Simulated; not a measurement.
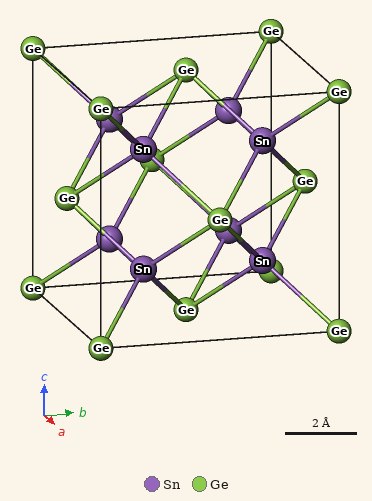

Normal modes of solid Sn₂Ge (a generated structure), at the zone centre. The picture is a ball-and-stick view of the conventional cell (4 times the calculation's cell), seen slightly off an axis. Lengths and directions refer to the drawn axes.

The calculation used DFT PBE, scalar-relativistic, plane waves, PAW. (plane-wave cutoff 420 eV; k-point mesh 12 × 12 × 12; occupations fermi dirac; smearing width 0.15 eV; no spin polarisation)

The frequencies depend somewhat on the k-mesh and the smearing.

### Give the spectrum at this point.

The calculation's cell holds 3 atoms, so there are 6 optical modes, in 2 levels. The optical modes span T₂g + T₁u. No level is unstable.

```json
{"level": "1", "symmetry": "T₂g", "frequency (cm⁻¹)": "83", "activity": "Raman-active"}
{"level": "2", "symmetry": "T₁u", "frequency (cm⁻¹)": "115", "activity": "infrared-active"}
```

In this calculation the crystal has no gap, so free carriers would screen its infrared response.

The modes drawn as arrows (one member of each degenerate set):

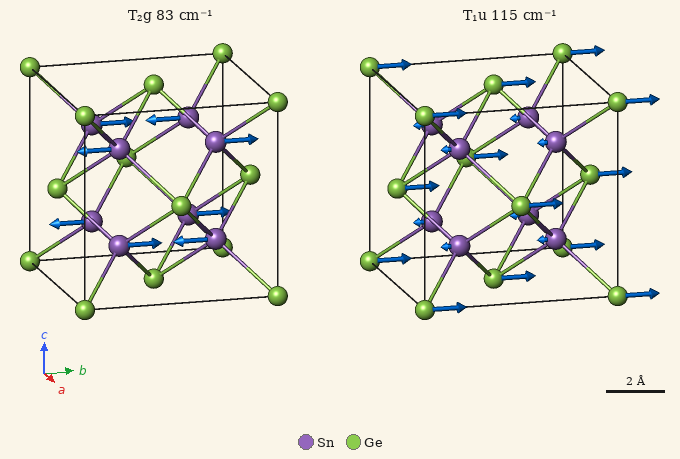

Timing: the PBE phonon run behind this took 39 min of wall time on 2 threads of virtual AMD Turin (Zen 5), with a peak memory of 5.7 GiB. Launch command: `dft run input.yaml --threads 2 --pin off --max-ram 6144MiB --backend cpu --events-out ev --progress --plain --runs-dir out`. The host was shared with other jobs. The program was a development build.
